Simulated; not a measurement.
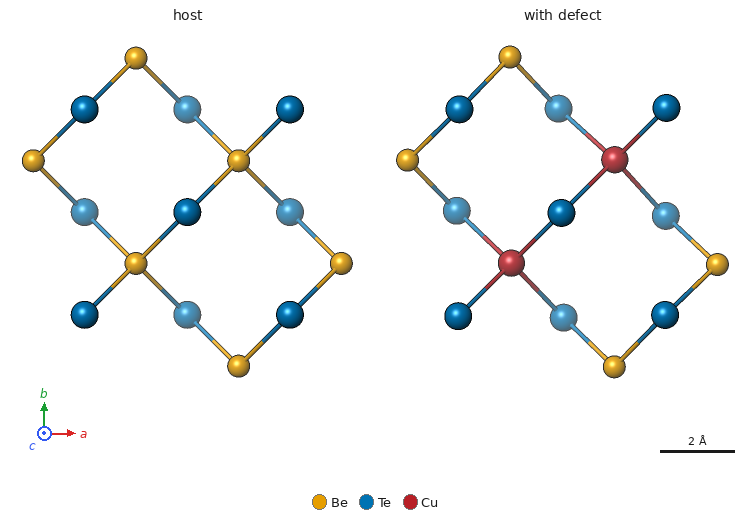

Left: perfect BeTe. Right: the same region with a pair of point defects, after relaxing the atoms in a supercell of 64 sites. Style: ball-and-stick. Shown: the atoms within 4.6 Å of one point, in a slice 4.2 Å thick across the line of sight, along the c axis.

All numbers below come from DFT, PBEsol, PAW, plane waves. (plane-wave cutoff 420 eV; k-point mesh 1 × 1 × 1; mesh shifted by (0.25, 0.25, 0.25); no spin polarisation) Fermi-Dirac smearing of 0.01 eV. The axes drawn are those of the host's conventional cell.

> Which defect is it?

Two beryllium atoms are replaced by copper, the two sites 4.0 Å apart.

The charge state of the cell is 0.

> What does the relaxation do around it?

One site: in the host the Be atom has 4 Te at 2.43 Å; the Cu atom ends with 4 Te at 2.50 to 2.56 Å. The other site: in the host the Be atom has 4 Te at 2.43 Å; the Cu atom ends with 4 Te at 2.45 to 2.51 Å. Of the host's atoms, a tellurium atom moves furthest from its site, by 0.11 Å.

Run time: the PBEsol relaxation behind this (64 atoms in its input) took 12 s on one NVIDIA GB300 GPU, with 8 threads of Arm Neoverse V2. Launch command: `dft run in.yaml --threads 8 --pin off --max-ram 118750MiB --runs-dir r --events-out ev --progress --plain --backend cuda --devices 0,`. The machine was shared, and the program was a development build.
